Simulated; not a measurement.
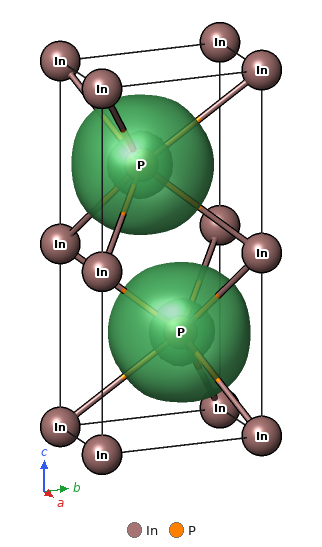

Figure 1: InP. Isosurface of the ELF at 0.6 (green), seen slightly off an axis. Core shells and regions of very low density are left out. Sticks mark near contacts.

Space group P6₃/mmc; started from the NiAs prototype, which need not be the ambient phase.

All numbers below come from DFT, PBEsol, plane waves, PAW.

The calculation's input:

```
crystal:
  lattice:
    - [3.70099197, 0.0, 0.0]
    - [-1.850495985, 3.2051530652, 0.0]
    - [0.0, 0.0, 6.0326169111]
  atoms:
    - { symbol: In, position: [0.0, 0.0, 0.0] }
    - { symbol: In, position: [0.0, 0.0, 0.5] }
    - { symbol: P, position: [0.3333333333, 0.6666666667, 0.25] }
    - { symbol: P, position: [0.6666666667, 0.3333333333, 0.75] }
kpoints:
  mp_grid: { grid: [6, 6, 4] }
hamiltonian:
  xc: pbesol
scf:
  occupations: { method: fermi_dirac, width: 0.03 }
relax:
  f_tol: 0.01
  cell: {}
  max_steps: 120
output:
  write_density: true
  write_potential: true
  elf: true
  volumetric_format: npy
```

Launched as:

```sh
dft run input.yaml --threads 2 --pin off --max-ram 29491MiB --backend cpu --events-out ev --progress --plain --runs-dir out
```

Below, planes, directions and counts refer to the conventional cell (a = 3.80 Å, b = 3.80 Å, c = 6.60 Å, α = 90.00°, β = 90.00°, γ = 120.00°).

The fields are those of the relaxed geometry.

> Identify the bonds, lone pairs and shells in this picture.

At this value the surface marks out two regions wrapped around P (the valence shell of each), counted in one cell of 4 atoms. Regions shared between cells count once. Profiles from the grid: In–P (2.75 Å): the ELF peaks at about 0.85 in the valence shell of P, 0.9 Å from its nucleus, and drops to about 0.20 between the two atoms.

Run time: the PBEsol relaxation behind this (4 atoms in its input) took 7.9 s on 2 threads of AMD EPYC 7R13 (Zen 3), with a peak memory of 0.53 GiB. The host was shared, and the program was a development build.
